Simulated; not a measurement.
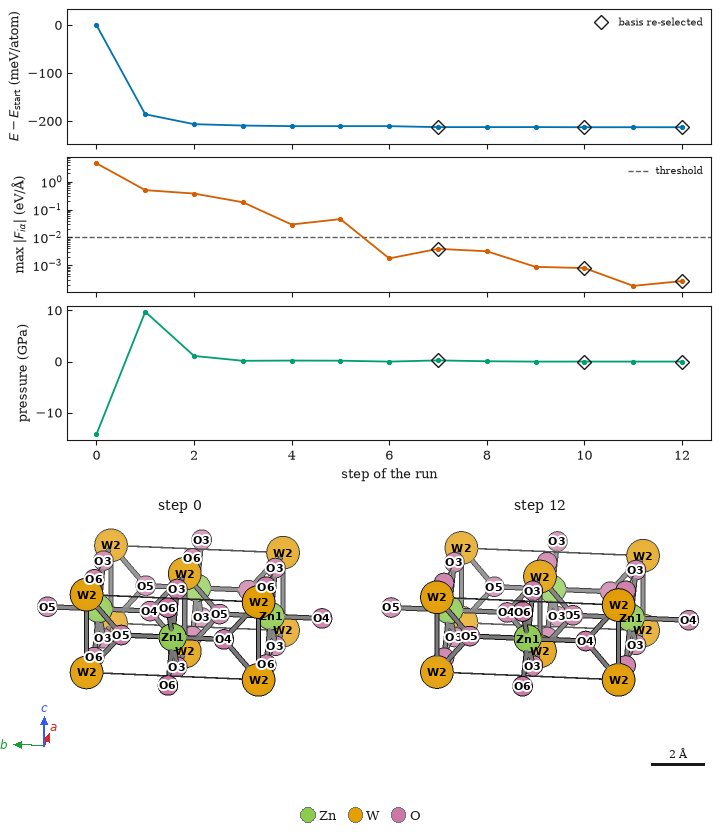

First and last geometry of a relaxation of a crystal of ZnWO$_{4}$ (built on the AlSbO4-65 type type), with the history of the run. Style: ball-and-stick. Shown: the conventional cell (2 times the calculation's cell), from a free direction. Lengths and directions refer to the drawn axes.

Theory: DFT, PBEsol, plane waves, PAW. Settings: plane-wave cutoff 420 eV; k-point mesh 4 × 4 × 6; occupations fermi dirac; smearing width 0.03 eV; no spin polarisation; cell and atoms relaxed; force threshold 0.01 eV/Å; at most 120 steps.

Question: Read the history and describe the run.

Answer: It converged. The largest moves relative to the cell, 0.15 Å, are those of O4 and O5. O5 goes along +b. Zn and W stay in place. The volume changes by +1.5 %, with a 6.457 → 6.460 Å (0.0 %), b 6.615 → 6.986 Å (+5.6 %), c 3.097 → 2.975 Å (−3.9 %). Among the contacts that change: Zn1–O4 1.972 → 2.229 Å, W2–O3 2.007 → 1.872 Å, W2–W2 3.097 → 2.975 Å, W2–O4 2.045 → 1.952 Å. Among the angles between lasting bonds that change: O3–Zn1–O3 103.4° → 95.2°, Zn1–O6–Zn1 103.4° → 95.2°, O3–Zn1–O6 76.6° → 84.8°. The space group stays Cmmm (No. 65). The energy falls by 213 meV per atom in 9 accepted moves (12 points after the start). Largest force component: 4.6 eV/Å at the start, 0.00027 eV/Å at the end. Pressure: −14.23 GPa at the start and 0.00 GPa at the end. At 3 points the geometry stayed and the basis and grid were re-selected for the new cell (energy shift of 2.1 meV per atom at most each time). The run took 16 s on 2 threads of Intel(R) Xeon(R) 6975P-C (Granite Rapids) (shared host), peak memory 0.45 GiB.

| step | E − E(0), meV/atom | largest force component, eV/Å | pressure, GPa | volume, Å³/atom | note |
| --- | --- | --- | --- | --- | --- |
| 0 | 0.00 | 4.6069 | -14.23 | 11.023 |  |
| 1 | -185.75 | 0.5010 | 9.74 | 10.384 |  |
| 2 | -206.36 | 0.3774 | 1.10 | 10.876 |  |
| 3 | -209.20 | 0.1837 | 0.15 | 11.023 |  |
| 4 | -210.53 | 0.0291 | 0.20 | 11.109 |  |
| 5 | -210.49 | 0.0456 | 0.17 | 11.124 |  |
| 6 | -210.48 | 0.0018 | -0.01 | 11.127 |  |
| 7 | -212.54 | 0.0039 | 0.23 | 11.127 | same geometry, new basis |
| 8 | -212.50 | 0.0032 | 0.06 | 11.174 |  |
| 9 | -212.45 | 0.0009 | -0.01 | 11.183 |  |
| 10 | -212.75 | 0.0008 | 0.00 | 11.183 | same geometry, new basis |
| 11 | -212.73 | 0.0002 | 0.00 | 11.187 |  |
| 12 | -212.75 | 0.0003 | 0.00 | 11.187 | same geometry, new basis |
